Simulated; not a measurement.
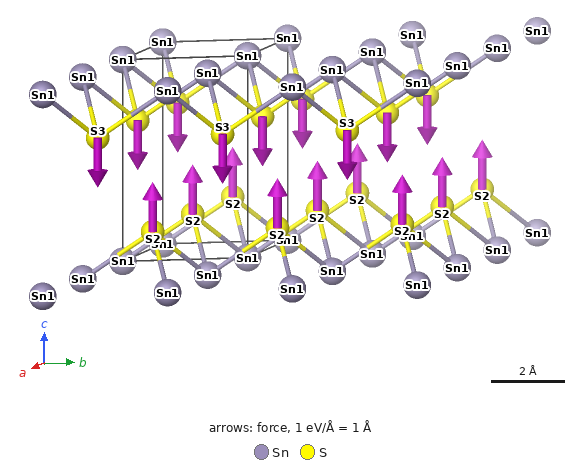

Starting geometry of solid SnS$_{2}$ (a generated structure, set up in P-3m1) with the computed forces as purple arrows. Style: ball-and-stick. Shown: the cell of the calculation, repeated 3 × 3 × 1 with one cell outlined, slightly off an axis.

Case: cell and atoms relaxed from a first guess.

Theory: DFT, PBE, PAW with the program's default frozen-core files, scalar-relativistic. Settings: plane-wave cutoff 420 eV; k-point mesh 12 × 12 × 7; occupations fermi dirac; smearing width 0.05 eV; no spin polarisation; cell and atoms relaxed; force threshold 0.005 eV/Å; at most 80 steps.

Question: Is this structure relaxed? If not, where do the atoms go?

Answer: It isn't relaxed: the largest force vector, on S atoms, is 1.40 eV/Å. Measured relative to the changing cell, the final displacements run against the starting forces (cosine between the two patterns −1.00). The largest moves relative to the cell, 0.25 Å, are those of S2 and S3. S3 goes along +c. Sn stays in place. Cell: a = b 3.534 → 3.702 Å (+4.8 %), c 5.655 → 6.925 Å (+22.5 %). Volume +34.4 %. Near-neighbour distances that change, for instance: Sn1–S2 2.482 → 2.599 Å. The space group stays P-3m1 (No. 164). The energy falls by 145 meV per atom in 11 accepted moves (14 points after the start). Largest force component: 1.4 eV/Å at the start, 0.0024 eV/Å at the end. The pressure goes from 15.02 to 0.00 GPa. The line search rejected the trial step at point 2 of the run, counted from 0. At 2 points the geometry stayed and the basis and grid were re-selected for the new cell (energy shift of 3.2 meV per atom at most each time).

Run time: the run behind this (3 atoms in its input) took 1.8 min of wall time on one thread of Arm Neoverse V1, with a peak memory of 0.43 GiB. Launch command: `dft run input.yaml --threads 1 --pin off --max-ram 3072MiB --backend cpu --events-out ev --progress --plain --runs-dir out`. The host was shared, so the time is rough. The program was a development build.
